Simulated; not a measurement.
System: AlAs, space group P6_3mc (No. 186) (cell built by us, not taken from a database).

Input of the run:
```
crystal:
  lattice:
    - [4.1271894199, 0.0, 0.0]
    - [-2.06359471, 3.5742508839, 0.0]
    - [0.0, 0.0, 6.7816621413]
  atoms:
    - { symbol: Al, position: [0.3333333333, 0.6666666667, 0.0001086631] }
    - { symbol: Al, position: [0.6666666667, 0.3333333333, 0.5001086631] }
    - { symbol: As, position: [0.3333333333, 0.6666666667, 0.3748913369] }
    - { symbol: As, position: [0.6666666667, 0.3333333333, 0.8748913369] }
kpoints:
  mp_grid: { grid: [6, 6, 4] }
hamiltonian:
  xc: r2scan
scf:
  occupations: { method: fixed }
dielectric: {}
```

Launched with:
```bash
dft run input.yaml --threads 2 --pin off --max-ram 29491MiB --backend cpu --events-out ev --progress --plain --runs-dir out
```

Computed with an electronic-structure code: Born effective charges by linear response at the zone centre, in units of the proton charge, Cartesian axes of the given cell; DFT, r2SCAN, plane waves, PAW. Level: r2SCAN, no spin polarisation.

- periodic directions: 3
- potentials: PAW
- wave cutoff: 500 eV
- k mesh: 6×6×4

Predict the mean Born effective charge of each atom. The cases: Al 1; Al 2; As 1; As 2.

All are equal in size, 2.23 e, and the charges add up to 0.00 e. Al 1, Al 2, As 1 and As 2 are equally anisotropic; for Al 1: its diagonal components run from 2.17 to 2.33 e.

```
atom  mean Born effective charge (e)  Born charge xx (e)  Born charge zz (e)
Al 1                           2.227               2.173               2.335
Al 2                           2.227               2.173               2.335
As 1                          -2.227              -2.173              -2.335
As 2                          -2.227              -2.173              -2.335
```

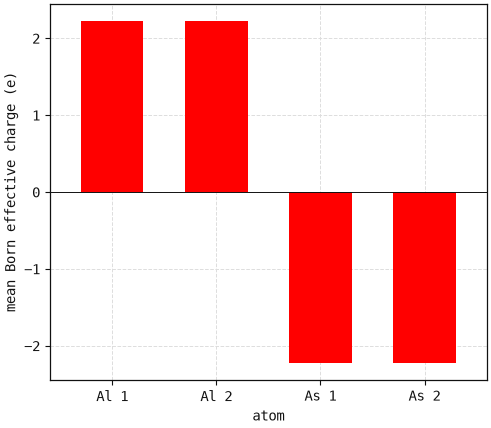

Timing: the run behind this (4 atoms in its input) took 2.2 min (wall time) on 2 threads of AMD EPYC 7R13 (Zen 3), with a peak memory of 1.7 GiB. The host was shared with other jobs. The program was a development build.
